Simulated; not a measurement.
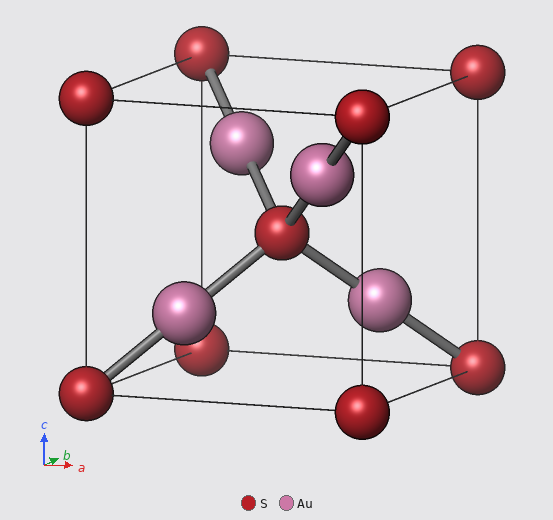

The structure above is drawn in ball-and-stick style and viewed slightly off an axis. Thin lines show the conventional unit cell, with boundary atoms drawn in all their periodic places. Cell: a = 5.33 Å, b = 5.33 Å, c = 5.33 Å, α = 90.00°, β = 90.00°, γ = 90.00°.

Its origin is a structure based on an entry of the Crystallography Open Database. Earlier steps of the study, as a rule a relaxation of our own, may have changed the cell and positions, so they can lie some per cent off the listed ones. A calculation with the program used it as input.

### What can be read from this drawing?

This is Au$_{2}$S. Symmetry: Pn-3m (No. 224), primitive cubic lattice. The prototype is cuprite (Cu₂O) type. The cell comprises 2 formula units: 4 Au, 2 S. Around each S lie four Au in a tetrahedral arrangement at about 2.3 Å. Each Au has two S in a linear arrangement at about 2.3 Å. The bonds build a three-dimensional framework.

The calculation used DFT LDA, scalar-relativistic, plane waves, PAW, with a cutoff energy of 420 eV, a 6×6×6 sampling of the Brillouin zone, Gaussian smearing of 0.02 eV, no spin polarisation.

### How large a gap does the method give, if there is one?

A semiconductor at this level, with a gap of 1.88 eV, direct.

### Give the Bader charge of each element.

Au +0.11 e; S -0.22 e.

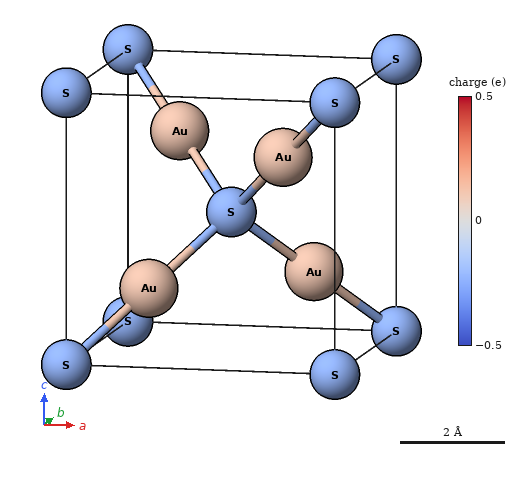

The atoms coloured by those charges. The run's cell of 6 atoms is drawn.

### Has the structure come to rest?

No. All forces vanish to within 0.01 eV/Å. The pressure is -6.0 GPa, so the cell would contract.

The LDA single point behind this (6 atoms in its input) took 91 s of wall time on one thread of Intel Xeon at 2.7 GHz, with a peak memory of 0.64 GiB. The command was `dft run input.yaml --threads 1 --pin off --max-ram 2560MiB --backend cpu --events-out ev --progress --plain --runs-dir out`. The host was shared, and the program was a development build.
